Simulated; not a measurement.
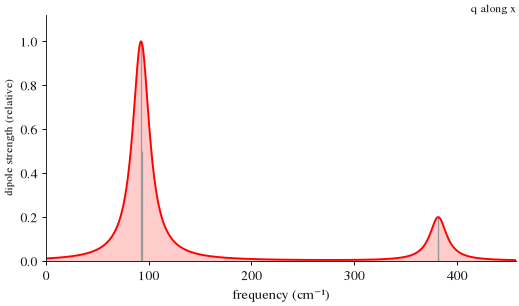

Figure. Polar optical modes, transverse and longitudinal, approaching the zone centre along x for Au₂S, space group Pn-3m (No. 224) (cell built by us, not taken from a database). Lines are broadened by Lorentzians of 20 cm⁻¹ full width; the spectrum is scaled to its strongest line.

The transverse (TO, twofold) lines lie at 92.3 and 381.9 and the longitudinal (LO) ones at 93.5 and 382.0 cm⁻¹, the same along x, y and z by the cubic symmetry.

Method: optical phonons of an insulator on the approach to the zone centre along x, y and z with the field of polar modes, imaginary frequencies are negative; plane waves with PAW datasets. Level: PBE, no spin polarisation.

- wave cutoff: 420 eV
- k mesh: 6×6×6
- occupations: fixed
- pressure: 0 GPa

Structure:
```cif
data_structure
_symmetry_space_group_name_H-M 'P 1'
_symmetry_Int_Tables_number 1
_cell_length_a 5.3280
_cell_length_b 5.3280
_cell_length_c 5.3280
_cell_angle_alpha 90.000
_cell_angle_beta 90.000
_cell_angle_gamma 90.000
_cell_volume 151.25
loop_
_atom_site_label
_atom_site_type_symbol
_atom_site_fract_x
_atom_site_fract_y
_atom_site_fract_z
_atom_site_occupancy
S1 S 0.00000 0.00000 0.00000 1
S2 S 0.50000 0.50000 0.50000 1
Au1 Au 0.25000 0.25000 0.25000 1
Au2 Au 0.25000 0.75000 0.75000 1
Au3 Au 0.75000 0.75000 0.25000 1
Au4 Au 0.75000 0.25000 0.75000 1
```

Note: response not fully shown to be converged on the k mesh.

The PBE phonon run behind this took 4.9 min (wall time) on one thread of Intel Xeon at 2.7 GHz, with a peak memory of 2 GiB. The command was `dft run input.yaml --threads 1 --pin off --max-ram 2560MiB --backend cpu --events-out ev --progress --plain --runs-dir out`. The host was shared, so the time is rough. The program was a development build.
